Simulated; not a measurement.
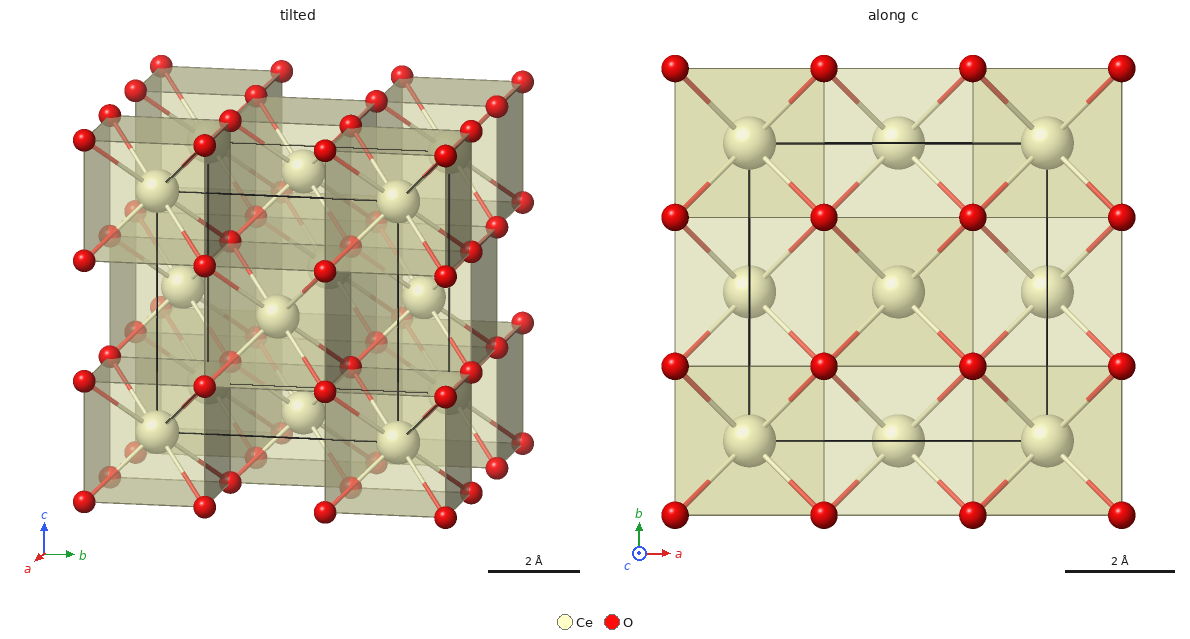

We look at a polyhedral model of the crystal slightly off an axis and along the c axis. Atoms at the boundary of the conventional unit cell (the box) are drawn once for each face, edge or corner they touch. Some atoms of the next cells are drawn as well.

CeO2, fluorite (CaF₂ type), space group Fm-3m (No. 225), a = 5.464 Å, b = 5.464 Å, c = 5.464 Å, α = 90.00°, β = 90.00°, γ = 90.00°. It goes back to a structure type known for this compound. Earlier steps of the study may have refined or changed the cell and positions. It went into a calculation with the program.

This one geometry was computed with an electronic-structure code (DFT, plane waves, PAW) at five levels of theory: PBEsol, PBE, LDA, HSE06 and r2SCAN.

> Which level gives the highest pressure at this volume, and what does that say about its equilibrium volume?

Highest: PBE (0.0 GPa), which points to the largest equilibrium volume. Lowest, with the smallest volume: LDA (-10.6 GPa). Levels within 0.5 GPa of each other can't be told apart.

> How does the band gap change with the level of theory?

LDA: a gap of 1.86 eV on the k-mesh; PBEsol: a gap of 1.89 eV on the k-mesh; PBE: a gap of 1.90 eV on the k-mesh; r2SCAN: a gap of 2.15 eV on the k-mesh; HSE06: a gap of 3.59 eV on the k-mesh.

> Collect the results in a table.

| level | cutoff (eV) | k-mesh of the run's cell | gap (eV) | pressure (GPa) |
| --- | --- | --- | --- | --- |
| PBEsol | 420 | 12×12×12 | 1.89 | -6.5 |
| PBE | 420 | 12×12×12 | 1.90 | 0.0 |
| LDA | 420 | 12×12×12 | 1.86 | -10.6 |
| HSE06 | 420 | 6×6×6 | 3.59 | -7.4 |
| r2SCAN | 500 | 12×12×12 | 2.15 | -2.7 |

Gaps are taken on the k-mesh or band path of each run.

Wall time of the runs with 3 atoms in the input: PBE single point, 3.5 s; PBEsol single point, 5 s; LDA single point, 5.1 s; r2SCAN single point, 23 s; HSE06 single point, 57 s. They ran on 2 threads of Arm Neoverse N1. Launch command: `dft run input.yaml --threads 2 --pin off --max-ram 3072MiB --backend cpu --events-out ev --progress --plain --runs-dir out`. Each time covers all that its run computed. The hosts were shared with other jobs. The program was a development build.
